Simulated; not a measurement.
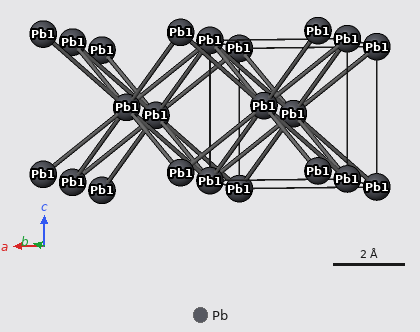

The structure (ball-and-stick view of the cell 2 times as large as that of the calculation, set on its symmetry axes, repeated 2 × 2 × 1, seen at an oblique angle; atoms are numbered from 1 in the order of the input). Near neighbours in the crystal (not all of them lie inside the picture): Pb has 8 Pb at 3.46 Å.

**Two runs on Pb**

System: Pb (Im-3m, 1 atom in the cell).
Method of the first run: DFT PBE, scalar-relativistic, plane waves, PAW, no spin polarisation.

The structure was made by a generator; it need not be a known phase. Text and figures count atoms from 1; the logs count them from 0 in places.

### Input, the first run
```yaml
crystal:
  lattice:
    - [-1.9988189638, 1.9988189638, 1.9988189638]
    - [1.9988189638, -1.9988189638, 1.9988189638]
    - [1.9988189638, 1.9988189638, -1.9988189638]
  atoms:
    - { symbol: Pb, position: [0.0, 0.0, 0.0] }
basis:
  ecutwfc: 420
  ecutrho_ratio: 4
kpoints:
  mp_grid: { grid: [8, 8, 8] }
hamiltonian:
  xc: pbe
scf:
  occupations: { method: gaussian, width: 0.05 }
output:
  forces: true
  stress: true
  eigenvalues: true
```

Hardware: 4 threads of an Arm (aarch64) CPU, shared host.

### Output, shortened to warnings, some set-up lines, iterations and results (the first run)
```
Basis set: ecut = 420 eV, 627 PW (Γ), exchange–correlation on 48×48×48 points (8 copies of the dense FFT grid, shifted against one another)
Symmetry: 48 space group operations
k-points: 29 of 512
Initial density: superposition of atomic densities (neutral atoms: chi_scale 0, normalization atom), corrected by the library's trained network
[...]
SCF iter   1: F=—  HF=-11906.396591 eV  |F-HF|=—  |Δ(HF+E_count)|=         —  Δρ=4.69e-4  dr2=4.39e-5  ethr=1.77e-3  ⟨swp⟩=5.8  Hψ=2081  notcnv=0
SCF iter   2: F=—  HF=-11906.396134 eV  |F-HF|=—  |Δ(HF+E_count)|=   4.57e-4  Δρ=3.58e-4  dr2=2.19e-5  ethr=3.14e-7  ⟨swp⟩=2.2  Hψ=797  notcnv=0  defer=1
SCF iter   3: F=—  HF=-11906.396141 eV  |F-HF|=—  |Δ(HF+E_count)|=   7.02e-6  Δρ=1.20e-4  dr2=1.65e-6  ethr=1.57e-7  ⟨swp⟩=2.1  Hψ=505  notcnv=0  defer=1
SCF iter   4: F=—  HF=-11906.396146 eV  |F-HF|=—  |Δ(HF+E_count)|=   5.06e-6  Δρ=2.97e-5  dr2=2.30e-7  ethr=1.18e-8  ⟨swp⟩=3.0  Hψ=518  notcnv=0  defer=1
SCF iter   5: F=-11906.396147 eV  HF=-11906.396147 eV  |F-HF|=1.82e-8  |Δ(HF+E_count)|=   2.46e-7  Δρ=6.49e-6  dr2=1.76e-8  ethr=1.64e-9  ⟨swp⟩=2.2  Hψ=487  notcnv=0  defer=1
SCF iter   6: F=-11906.396147 eV  HF=-11906.396147 eV  |F-HF|=2.45e-9  |Δ(HF+E_count)|=   7.68e-9  Δρ=2.14e-6  dr2=1.98e-9  ethr=1.26e-10  ⟨swp⟩=3.7  Hψ=1478  notcnv=0
SCF 1 converged in 6 iterations: F = -11906.396147 eV  dr2 = 1.98e-9
SCF converged after 6 iterations
Free energy (F): -11906.396147 eV
Harris-Foulkes:  -11906.396147 eV  (|F-HF|=2.45e-9)
Internal energy: -11906.395474 eV  (E = F + TS)
E sigma→0 (E₀):  -11906.395810 eV
Entropy (-TS):   -0.000673 eV (-0.673 meV/atom)
Fermi energy:    10.270141 eV
--- Per-component energies (eV) ---
  E_band       = -46.881293
  E_kinetic    = 288.369120
  E_local      = -1049.249858  (includes V_loc(G=0)·N_el)
  E_nonlocal   = 349.527754
  E_hartree    = 415.641011
  E_xc         = -220.526558
  E_vxc        = -132.152684  (∫ρ·V_xc dr)
  E_paw        = -10405.508430  (= ΣΔE_a)
  E_vpaw       = -334.655891  (= ΣTr[D̂ρ^β])
  E_aug_tail   = 0.000046  (compensation charges beyond the density's cutoff)
  E_ewald      = -1284.648560
  E_smearing   = -0.000673  (= −TS)
  E_closure    = -0.000000  (closes the sum)
  Σ components = -11906.396147   (vs F -11906.396147, Δ=0.00e0)
--- Forces (eV/Å), atoms counted from 1 ---
  atom   1  Pb     0.00000000    -0.00000000     0.00000000
  max |Σ_I F_I| component: 2.63e-31 eV/Å
--- Stress (GPa, compression-positive) ---
        0.006276      -0.000000      -0.000000
       -0.000000       0.006276      -0.000000
       -0.000000      -0.000000       0.006276
  P = ⅓ Tr σ = 0.0063 GPa (0.063 kbar)
```

The input of the second run differs as follows (lines with − go, lines with + come):
```diff
-  xc: pbe
+  xc: hse06
```

Predict how the results change.

The total energies belong to different methods, so their difference says nothing on which is more stable or more accurate. The pressure goes from 0.01 to −1.28 GPa. The functional changes from PBE to HSE06. The SCF takes 14 iterations against 6.

### Output, shortened to warnings, some set-up lines, iterations and results (the second run)
```
Warning: output.stress: scf.convergence.dr2_threshold = 1e-7 eV (the SCF's general default) is looser than the 1e-10 eV advised for a printed stress (1e-10 eV for each atom of the cell: 1). What an SCF threshold leaves in a stress goes as its square root, and in the free energy as the threshold itself, and one threshold admits the most on a small cell: of the crystals measured, under no hybrid …
Warning: output.stress: scf.exx.energy_threshold = 1e-6 eV is looser than the 1e-8 eV advised for a stress under a hybrid functional (1e-8 eV for each atom of the cell: 1). Every SCF of the exchange loop can meet its threshold on dr2 while the loop round them stops early: no threshold on dr2 bounds what that leaves in the stress. Set scf.exx.energy_threshold to 1e-8 eV or tighter. The threshold …
Basis set: ecut = 420 eV, 627 PW (Γ), exchange–correlation on 48×48×48 points (8 copies of the dense FFT grid, shifted against one another)
Symmetry: 48 space group operations
k-points: 29 of 512
Initial density: superposition of atomic densities (neutral atoms: chi_scale 0, normalization atom), corrected by the library's trained network
[...]
SCF iter   1: F=—  HF=-11906.396329 eV  |F-HF|=—  |Δ(HF+E_count)|=         —  Δρ=6.14e-4  dr2=8.36e-5  ethr=1.77e-3  ⟨swp⟩=11.2  Hψ=1569  notcnv=0
SCF iter   2: F=—  HF=-11906.396515 eV  |F-HF|=—  |Δ(HF+E_count)|=   1.86e-4  Δρ=2.15e-4  dr2=4.34e-6  ethr=3.10e-8  ⟨swp⟩=2.2  Hψ=1595  notcnv=0  defer=3
SCF iter   3: F=—  HF=-11906.396531 eV  |F-HF|=—  |Δ(HF+E_count)|=   1.64e-5  Δρ=9.52e-5  dr2=1.02e-6  ethr=3.10e-8  ⟨swp⟩=3.8  Hψ=756  notcnv=0  defer=1
SCF iter   4: F=—  HF=-11906.396535 eV  |F-HF|=—  |Δ(HF+E_count)|=   3.71e-6  Δρ=7.80e-6  dr2=8.22e-9  ethr=7.30e-9  ⟨swp⟩=3.0  Hψ=599  notcnv=0  defer=1
SCF iter   5: F=-11906.396535 eV  HF=-11906.396535 eV  |F-HF|=2.36e-10  |Δ(HF+E_count)|=   1.33e-8  Δρ=1.34e-6  dr2=2.52e-10  ethr=5.87e-11  ⟨swp⟩=4.3  Hψ=865  notcnv=0  …
[... 7 lines ...]
SCF 2 stopped early in 6 iterations: F = -11910.016802 eV  dr2 = 4.79e-7
SCF iter   1: F=—  HF=-11910.016747 eV  |F-HF|=—  |Δ(HF+E_count)|=         —  Δρ=1.96e-5  dr2=1.60e-7  ethr=1.97e-7  ⟨swp⟩=3.7  Hψ=699  notcnv=0
SCF iter   2: F=—  HF=-11910.016747 eV  |F-HF|=—  |Δ(HF+E_count)|=   1.19e-7  Δρ=6.89e-6  dr2=1.20e-8  ethr=8.82e-10  ⟨swp⟩=4.2  Hψ=860  notcnv=0
SCF iter   3: F=-11910.016747 eV  HF=-11910.016747 eV  |F-HF|=1.06e-9  |Δ(HF+E_count)|=   2.31e-9  Δρ=2.05e-6  dr2=6.26e-9  ethr=5.69e-11  ⟨swp⟩=3.7  Hψ=809  notcnv=0  defer=1
SCF 3 converged in 3 iterations: F = -11910.016747 eV  dr2 = 6.26e-9
  Residual-converged pass: ⟨swp⟩=3.4  Hψ=630  notcnv=0  max |occ|·‖R‖ = 2.3e-6 eV (tolerance 2.4e-6 eV)  dr2=6.30e-9  dr2_onsite=1.20e-10  max |Δocc| = 1.5e-12
hybrid outer 2: dexx = +3.078e-8 eV, tail = 1.40e-8 eV, Δε = 2.35e-3 eV (about 1.57e-4 eV left of the loop's levels)
hybrid SCF converged: 2 outer / 9 inner (+5 warm-up), last move |dexx| = 3.08e-8 eV, tail = 1.40e-8 eV
Stability not checked: this state was not tested for a lower state beside it, because the functional holds exact exchange (a hybrid, or Hartree-Fock), whose exchange loop this test does not read (fock_operator; see scf.lower_state_search)
Free energy (F): -11910.016747 eV
Frozen-core exchange: fock
Harris-Foulkes:  -11910.016747 eV  (|F-HF|=1.06e-9)
Internal energy: -11910.016099 eV  (E = F + TS)
E sigma→0 (E₀):  -11910.016423 eV
Entropy (-TS):   -0.000648 eV (-0.648 meV/atom)
Fermi energy:    10.218661 eV
--- Per-component energies (eV) ---
  E_band       = -69.647882
  E_kinetic    = 287.781673
  E_local      = -1049.426119  (includes V_loc(G=0)·N_el)
  E_nonlocal   = 349.492073
  E_hartree    = 417.428698
  E_xc         = -175.322329
  E_vxc        = -105.356590  (∫ρ·V_xc dr)
  E_exx        = -31.176874  (= α·E_x^exact, valence–valence)
  E_paw        = -10424.475619  (= ΣΔE_a)
  E_vpaw       = -324.643976  (= ΣTr[D̂ρ^β])
  E_aug_tail   = 0.000048  (compensation charges beyond the density's cutoff)
  E_ewald      = -1284.648560
  E_core_change = 0.330912  (= ΣΔE_core)
  E_smearing   = -0.000648  (= −TS)
  E_closure    = -0.000001  (closes the sum)
  Σ components = -11910.016747   (vs F -11910.016747, Δ=1.82e-12)
--- Forces (eV/Å), atoms counted from 1 ---
  atom   1  Pb     0.00000000     0.00000000     0.00000000
  max |Σ_I F_I| component: 6.57e-31 eV/Å
--- Stress (GPa, compression-positive) ---
       -1.284623      -0.000000      -0.000000
       -0.000000      -1.284623      -0.000000
        0.000000      -0.000000      -1.284623
  P = ⅓ Tr σ = -1.2846 GPa (-12.846 kbar)
```

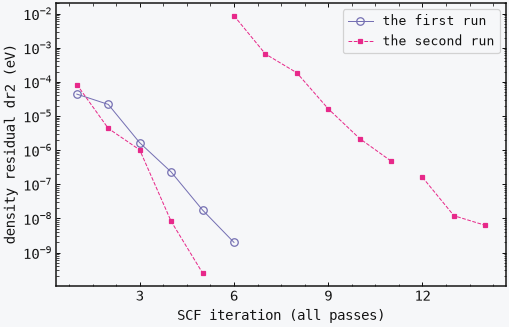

Convergence of the two runs: density residual dr2 against the SCF iteration. A break in a curve parts two SCF passes. The first run takes 6 iterations in all, and the second run takes 14.

### The two runs side by side

| quantity | the first run | the second run |
| --- | --- | --- |
| outcome | converged | converged |
| free energy per atom (eV) | −11906.3961 | −11910.0167 |
| energy per atom, smearing taken to zero (eV) | −11906.3958 | −11910.0164 |
| gap on the mesh (eV) | 0.00 | 0.00 |
| pressure (GPa) | 0.01 | −1.28 |
| largest force (eV/Å) | 0.000 | 0.000 |
| SCF iterations | 6 | 14 |
| irreducible k-points | 29 | 29 |
| plane waves at Γ | 627 | 627 |

For both runs: Spin–orbit coupling is left out, which matters for Pb. For the second run: Warnings: the exchange loop's threshold is looser than advised for the stress; the SCF threshold is looser than advised for the printed stress.

Wall-clock times: PBE single point, 0.49 s; HSE06 single point, 20 s. They ran on 4 threads (processor not recorded). This isn't a like-for-like benchmark. The program was a development build.
